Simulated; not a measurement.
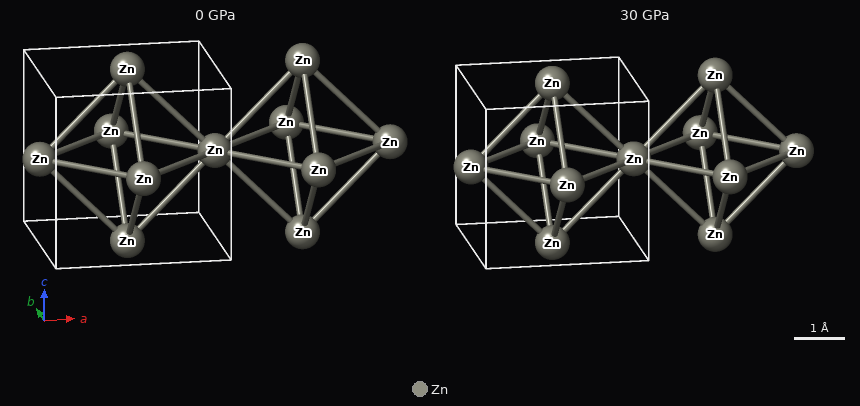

A crystal of Zn (a generated structure, set up in Pm-3m), relaxed (cell and atoms) at several target pressures. The picture shows the first and the last member. A ball-and-stick model of the cell of the calculation, repeated 2 × 1 × 1 with one cell outlined, seen slightly off an axis.

Computed with an electronic-structure code: LDA, built-in PAW. Settings: plane-wave cutoff 420 eV; k-point mesh 7 × 7 × 7; occupations fermi-dirac; smearing width 0.05 eV; no spin polarisation; cell and atoms relaxed; force threshold 0.01 eV/Å.

```tsv
pressure (GPa)	volume (Å³/atom)	a (Å)
0	15.704	3.612
2	15.333	3.583
5	14.856	3.545
10	?	?
20	13.290	3.416
30	12.611	3.357
```

Question: Fill in the missing row.

Answer: Murnaghan's form V = V₀(1 + B′P/B₀)^(−1/B′), with V₀ = 15.704 Å³ from the row at zero pressure, fits the other rows with B₀ = 79.5 GPa and B′ = 4.59 (largest miss 0.005 Å³). At 10 GPa it gives 15.704 × (1 + 4.59 × 10/79.5)^(−1/4.59) = 14.220 Å³ per atom. The calculation gives 14.222 Å³/atom (a = 3.494 Å). The estimate is 0.002 Å³/atom too low. From the first member to the last: Zn–Zn 2.554 → 2.374 Å.

The whole series:

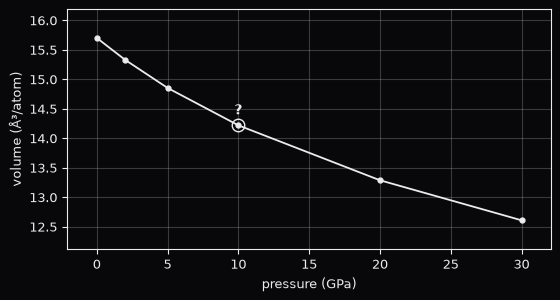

Whether another phase lies lower wasn't checked.

Time and hardware: 6 timed runs behind this (LDA cell relaxation; inputs of 3 atoms) took 2.9 to 3.8 s of wall time each (median 3.5 s), on 2 threads of Intel Xeon 6975P-C (Granite Rapids). Launch command: `dft run input.yaml --threads 2 --pin off --max-ram 5632MiB --backend cpu --events-out ev --progress --plain --runs-dir out`. The hosts were shared, and the program was a development build.
